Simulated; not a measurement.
Structure (in its standard cell), coordinates from a relaxation with DFT, RPBE, plane waves (420 eV) with PAW, scalar-relativistic; the starting structure was generated, so it need not be a known form of this composition:

```cif
data_structure
_symmetry_space_group_name_H-M 'P6/mmm'
_symmetry_Int_Tables_number 191
_cell_length_a 7.7967
_cell_length_b 7.7967
_cell_length_c 4.6317
_cell_angle_alpha 90.000
_cell_angle_beta 90.000
_cell_angle_gamma 120.000
_cell_volume 243.84
loop_
_atom_site_label
_atom_site_type_symbol
_atom_site_symmetry_multiplicity
_atom_site_Wyckoff_symbol
_atom_site_fract_x
_atom_site_fract_y
_atom_site_fract_z
_atom_site_occupancy
K1 K 1 a 0.00000 0.00000 0.00000 1
K2 K 2 d 0.33333 0.66667 0.50000 1
```

**Predict the [001] zone-axis pattern (100 kV, kinematic, B = 0.5 Å²).**

The spots form a hexagonal net with both shortest vectors at d = 3.90 Å, 60.0° apart. They are 1 1 0 and -1 2 0. The pattern has symmetry 6mm. Reflections such as 0 1 0, 1 -1 0, 1 0 0 are allowed by the space group alone, but for these atoms absent or too weak to see.

Strongest reflections with d > 1.20 Å, one of each family (|F|² from tabulated Gaussian fits of the electron scattering factors, times a small damping for the curvature of the Ewald sphere):

```csv
hkl,d (Å),I (strongest = 100)
2 -1 0,3.898,100
3 0 0,2.251,39
4 -2 0,1.949,29
5 -1 0,1.473,15
6 -3 0,1.299,10
```

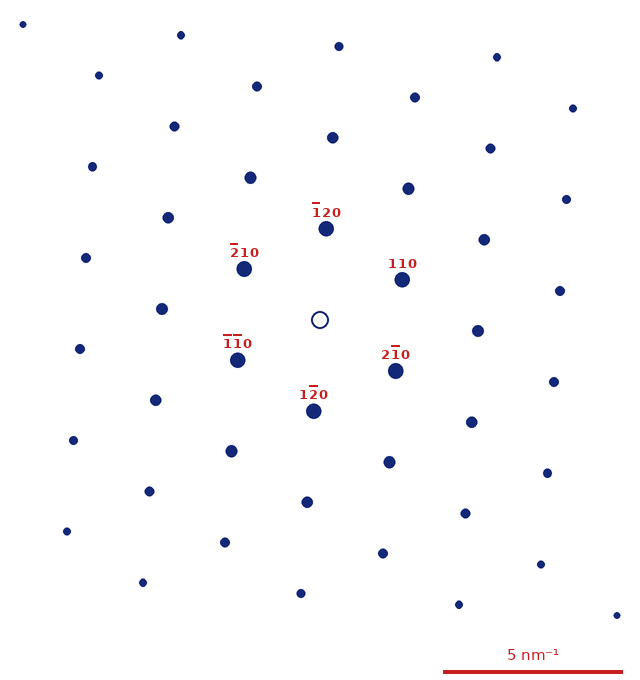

Calculated pattern, seen from the source side with [001] pointing towards the source.

Timing: the RPBE relaxation behind this (3 atoms in its input) needed 5.7 s of wall time on 2 threads (processor not recorded). The program was a development build.
